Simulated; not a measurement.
Sn

Input

```
crystal:
  lattice:
    - [-0.0395777403, 3.2844597792, 3.2844597792]
    - [3.2844597792, -0.0395777403, 3.2844597792]
    - [3.2448820388, 3.2448820388, 0.0]
  atoms:
    - { symbol: Sn, position: [-0.0021523208, -0.0021523208, 0.0021523208] }
    - { symbol: Sn, position: [0.2521523208, 0.2521523208, 0.2478476792] }
kpoints:
  mp_grid: { grid: [4, 4, 4] }
  band_path:
    path:
      - [0.0, 0.0, 0.0]
      - [0.5, 0.0, 0.5]
      - [0.625, 0.25, 0.625]
      - [0.375, 0.375, 0.75]
      - [0.5, 0.5, 0.5]
      - [0.5, 0.25, 0.75]
      - [-0.022786, 0.022786, 0.0]
      - [0.0, 0.0, 0.5]
    npoints: 1
hamiltonian:
  xc: hse06
scf:
  occupations: { method: fermi_dirac, width: 0.02 }
  n_extra_bands: 4
output:
  forces: true
  stress: true
  eigenvalues: true
  write_density: true
  write_potential: true
  elf: true
  volumetric_format: npy
```

Command:

```sh
dft run input.yaml --threads 4 --pin off --max-ram 3686MiB --backend cpu --events-out ev --progress --plain --runs-dir out
```

Below, planes, directions and counts refer to the conventional cell (a = 4.59 Å, b = 4.70 Å, c = 6.57 Å, α = 90.00°, β = 90.00°, γ = 90.00°).

Space group Imma; started from the diamond prototype, which need not be the ambient phase; changed on purpose from its base cell (shear xy strain -2.4%).

Level of theory: DFT, HSE06, plane waves, PAW.

In a PAW calculation such maps are meaningful between the atoms, not at the nuclei.

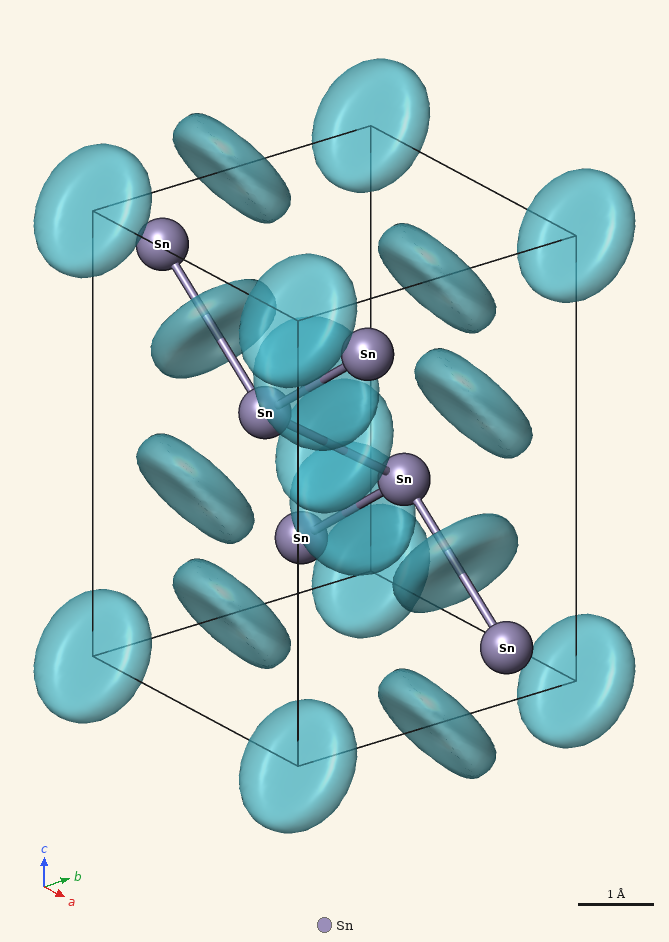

Figure 1. Isosurface of the electron localisation function at 0.55 (cyan), seen at an oblique angle. Core shells and regions of very low density are left out. Sticks mark near contacts.

Where are the electrons localised?

Answer. The ELF exceeds this value in eight regions between bonded Sn–Sn atoms (shared pairs), counted in one cell of 4 atoms. Regions shared between cells count once. Along the contacts the grid gives the following. Sn–Sn (2.84 Å): the ELF peaks at about 0.70 between the atoms.

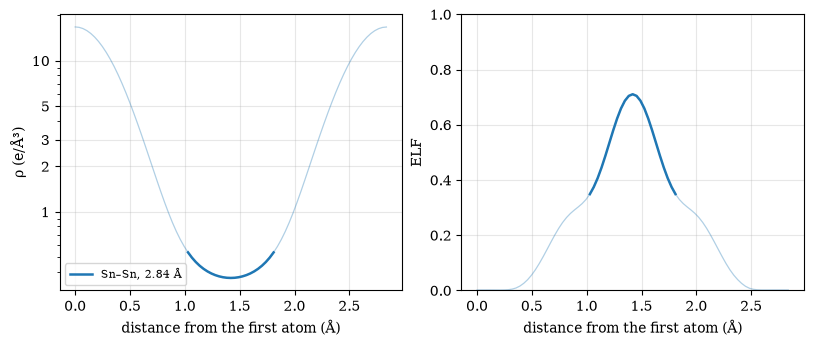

Figure 2. Valence pseudo-density and ELF along straight lines between neighbouring atoms. Thin, pale parts lie inside the atomic spheres.

What can be read from the curves?

Answer. Sn–Sn (2.84 Å): the density is about 0.37 e/Å³ at the midpoint; the ELF peaks at about 0.70 between the atoms.

Cost: the HSE06 single point behind this (2 atoms in its input) took 24 s on 4 threads of Arm Neoverse V1. The host was shared, and the program was a development build.
